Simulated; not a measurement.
Te (Pm-3m, No. 221): the geometry relaxed with the program, DFT, LDA (PW92), plane waves (420 eV) with PAW, scalar-relativistic; the starting structure was generated, so it need not be a known form of this composition.

Space group Pm-3m (No. 221). a = 3.133 Å, b = 3.133 Å, c = 3.133 Å, α = 90.00°, β = 90.00°, γ = 90.00°
```csv
atom,site,symmetry,x,y,z
Te,1a,m-3m,0.0000,0.0000,0.0000
```

> What will a map of the projected electrostatic potential along [210] show? Computed as the sum of neutral-atom potentials (tabulated electron scattering factors, B = 0.8 Å²) projected along the beam and smoothed by 0.25 Å; brighter is more positive.

The columns repeat on a rectangular net of 1.40 × 3.13 Å (plane group p2mm). All columns are alike (Te). The shortest distance between visible columns is 1.40 Å in projection. Along the beam the structure repeats every 7.00 Å.

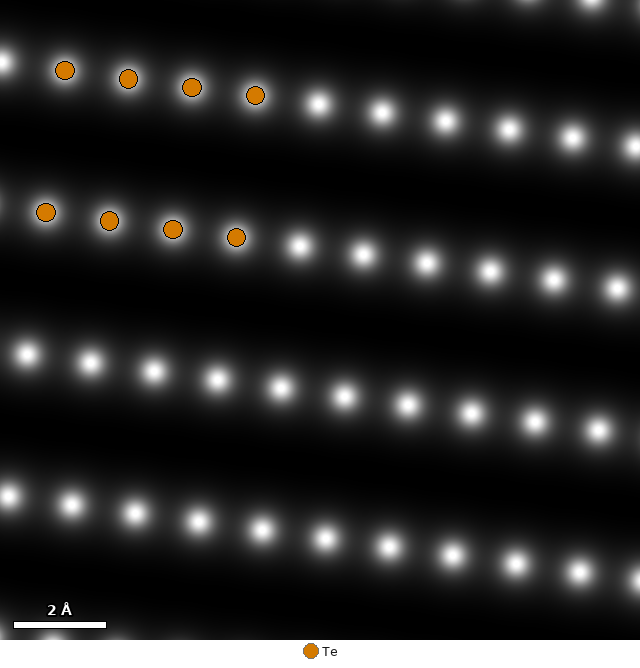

The simulated image, with the columns of the model marked in one corner.

> What mean inner potential do neutral atoms give for this crystal?

About 17 V (the sum of the forward scattering factors over the cell volume; bonding usually lowers the true value).

Time and hardware: the run behind this took 3.4 s of wall time on 2 threads (processor not recorded). The program was a development build.
